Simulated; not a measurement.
Structure data:

```cif
data_structure
_symmetry_space_group_name_H-M 'P 1'
_symmetry_Int_Tables_number 1
_cell_length_a 4.4931
_cell_length_b 4.4931
_cell_length_c 4.9924
_cell_angle_alpha 90.000
_cell_angle_beta 90.000
_cell_angle_gamma 120.000
_cell_volume 87.28
loop_
_atom_site_label
_atom_site_type_symbol
_atom_site_fract_x
_atom_site_fract_y
_atom_site_fract_z
_atom_site_occupancy
Se1 Se 0.21783 0.00000 0.33333 1
Se2 Se 0.00000 0.21783 0.66667 1
Se3 Se 0.78217 0.78217 0.00000 1
```

Work out the structure from the coordinates.

The element is selenium. The symmetry is that of P3_121 (No. 152), on a primitive hexagonal lattice. The cell holds three atoms. The neighbours of Se are two Se in a bent arrangement at 2.38 Å. The bonds build Se chains along [001].

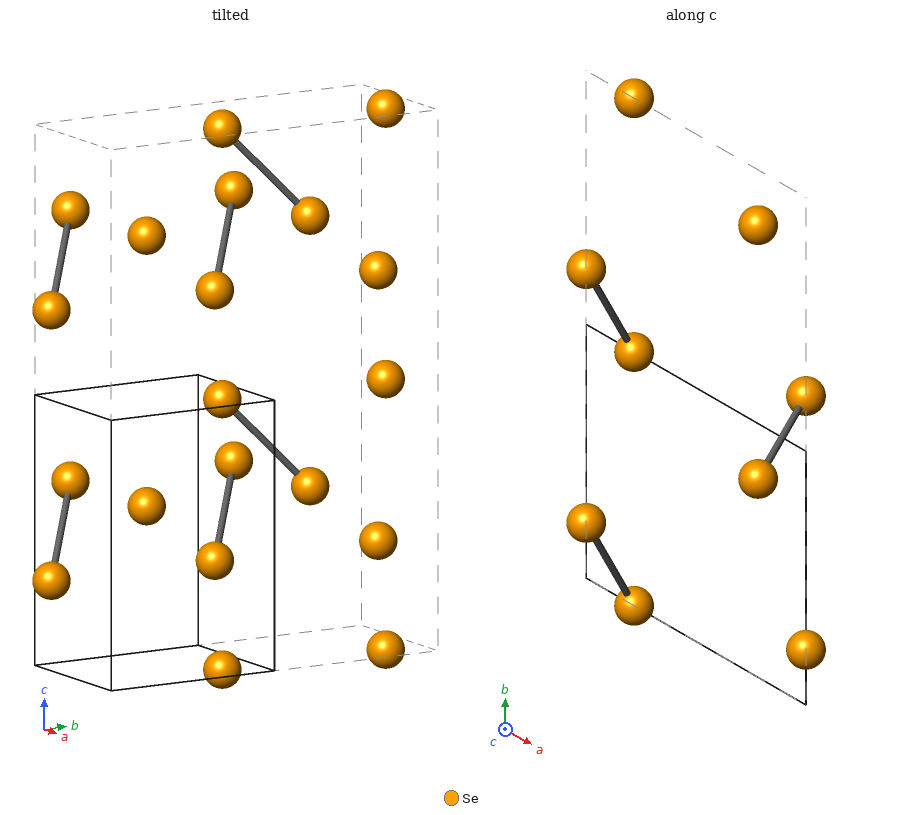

The image is a ball-and-stick drawing of a crystal, viewed slightly off an axis and along the c axis. Solid lines give the conventional unit cell, repeated here 1×2×2 times. Colours: selenium orange.

Its origin is a structure as deposited in the Crystallography Open Database. Earlier steps of the study may have refined or changed the cell and positions. It went into a calculation with the program.
